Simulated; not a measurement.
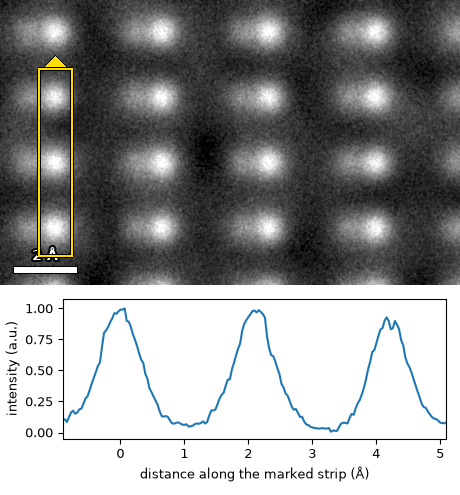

Integrated-DPC-like image of HgS (F-43m, No. 216) along [211]. Simulated as the projected potential of neutral atoms (B = 0.5 Å²) blurred by a 0.50 Å probe, the thin-sample limit of integrated differential phase contrast. The display is stretched by a gamma of 0.65; percentages refer to the linear signal. Shot noise and the speckle of an amorphous layer were added. Structure: the end point of a relaxation with DFT PBE, spin-orbit coupling, plane waves, PAW; the starting structure was generated, so it need not be a known form of this composition.

```cif
data_structure
_symmetry_space_group_name_H-M 'P 1'
_symmetry_Int_Tables_number 1
_cell_length_a 5.9654
_cell_length_b 5.9654
_cell_length_c 5.9654
_cell_angle_alpha 90.000
_cell_angle_beta 90.000
_cell_angle_gamma 90.000
_cell_volume 212.28
loop_
_atom_site_label
_atom_site_type_symbol
_atom_site_fract_x
_atom_site_fract_y
_atom_site_fract_z
_atom_site_occupancy
Hg1 Hg 0.00000 0.00000 0.00000 1
S1 S 0.25000 0.25000 0.75000 1
Hg2 Hg 0.00000 0.50000 0.50000 1
S2 S 0.25000 0.75000 0.25000 1
Hg3 Hg 0.50000 0.00000 0.50000 1
S3 S 0.75000 0.25000 0.25000 1
Hg4 Hg 0.50000 0.50000 0.00000 1
S4 S 0.75000 0.75000 0.75000 1
```

The curve is the intensity along the marked strip, in the direction of its arrowhead, with zero distance at the first column. Brightness is counted from the darkest point of the image.

Question: List the columns that the line crosses, with their positions.

Answer:
| position (Å) | atoms per repeat along the beam | height (% of the highest) |
| --- | --- | --- |
| 0.0 | 1 Hg | 100 |
| 2.1 | 1 Hg | 100 |
| 4.2 | 1 Hg | 100 |

The PBE elastic-constant run with spin-orbit coupling behind this (2 atoms in its input) took 21 min of wall time on one thread of Arm Neoverse V2, with a peak memory of 1.2 GiB. Launch command: `dft run input.yaml --threads 1 --pin off --max-ram 2560MiB --backend cpu --events-out ev --progress --plain --runs-dir out`. The host was shared, so the time is rough. The program was a development build.
